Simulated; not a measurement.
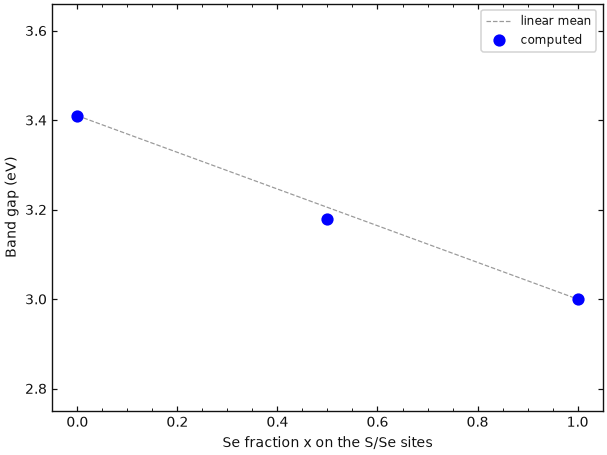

Band gap against composition for ordered alloys between CaS (x = 0) and CaSe (x = 1) on the rocksalt lattice, each cell relaxed with r2SCAN. Gaps are the smallest over the k points computed, and direct or indirect in the zone of each ordered cell. HSE06, built-in PAW set, no spin polarisation, no spin-orbit coupling.

How large is the bowing?

With b = (linear mean − gap)/[x(1 − x)], the cells give 0.1 eV for Ca2SeS ([001] layers).

```csv
cell,x,atoms,space group,volume (Å³/atom),gap (eV),kind
CaS,0.00,2,Fm-3m,23.10,3.41,indirect
Ca2SeS,0.50,4,P4/mmm ([001] layers),24.64,3.18,direct
CaSe,1.00,2,Fm-3m,26.13,3.00,indirect
```

The end compounds differ by 4.2 % in lattice parameter (cube root of the volume). Small ordered cells aren't random alloys; their gaps depend on the ordering. The k mesh is thin for exact exchange. The PAW data sets were made with another functional. Ca2SeS and CaSe: spin-orbit coupling is left out, which matters for Se. Ca2SeS: the cell was built by a generator and needn't be a form met in nature.

Timing: 3 timed runs behind this (HSE06 single point; inputs of 2 to 4 atoms) took 36 s to 4.8 min of wall time each, on 2 to 4 threads of Arm Neoverse V1 or Intel Xeon at 2.5 GHz (Skylake/Cascade Lake), where recorded. Some hosts were shared, and the program was a development build.
